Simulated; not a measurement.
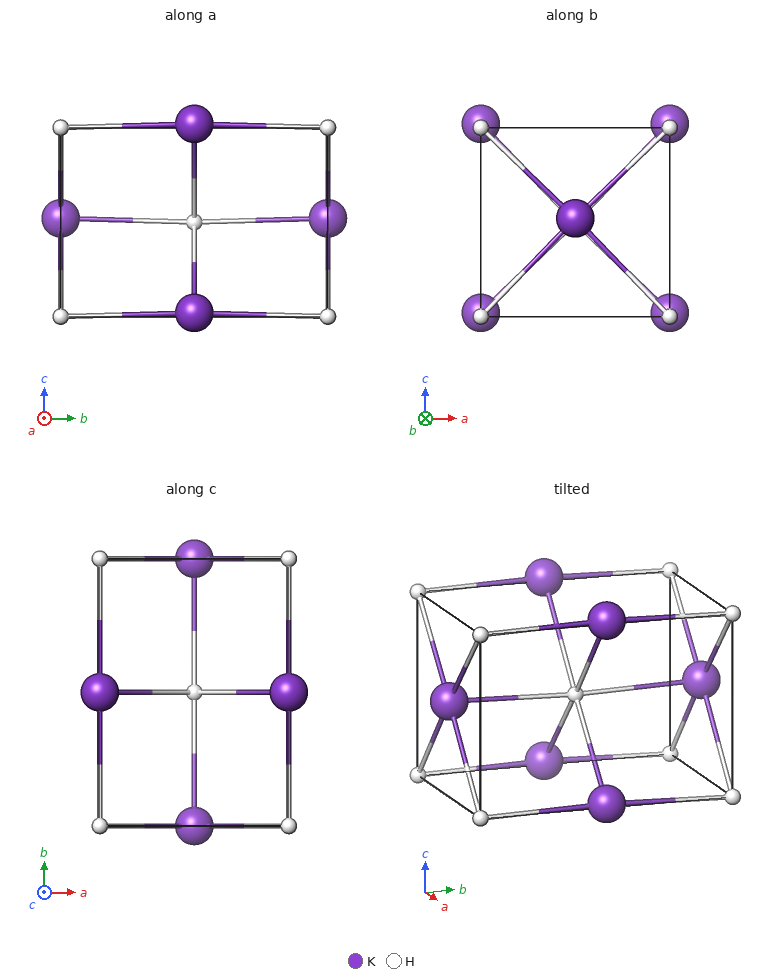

The image is a ball-and-stick drawing of a crystal, viewed along the a axis, along the b axis, along the c axis and slightly off an axis. The outline marks the conventional unit cell.

Lattice parameters: a = 4.0272 Å, b = 5.6953 Å, c = 4.0272 Å, α = 90.000°, β = 90.000°, γ = 90.000°.

### Transcribe the picture into a CIF with its space group and independent sites, with free fractional coordinates to two decimals.

```cif
data_structure
_symmetry_space_group_name_H-M 'I m m 2'
_symmetry_Int_Tables_number 44
_cell_length_a 4.0272
_cell_length_b 5.6953
_cell_length_c 4.0272
_cell_angle_alpha 90.000
_cell_angle_beta 90.000
_cell_angle_gamma 90.000
_cell_volume 92.37
loop_
_atom_site_label
_atom_site_type_symbol
_atom_site_symmetry_multiplicity
_atom_site_Wyckoff_symbol
_atom_site_fract_x
_atom_site_fract_y
_atom_site_fract_z
_atom_site_occupancy
K1 K 2 b 0.50 0.00 0.52 1
H1 H 2 a 0.00 0.00 0.00 1
```

The structure comes from a structure type filled with these elements by a generator (whether the compound takes this form wasn't checked). The cell was then strained or its atoms displaced on purpose. An electronic-structure calculation with the program was run on it.

Run time: the run behind this (2 atoms in its input) took 8.1 s of wall time on one thread (processor not recorded). The program was a development build.
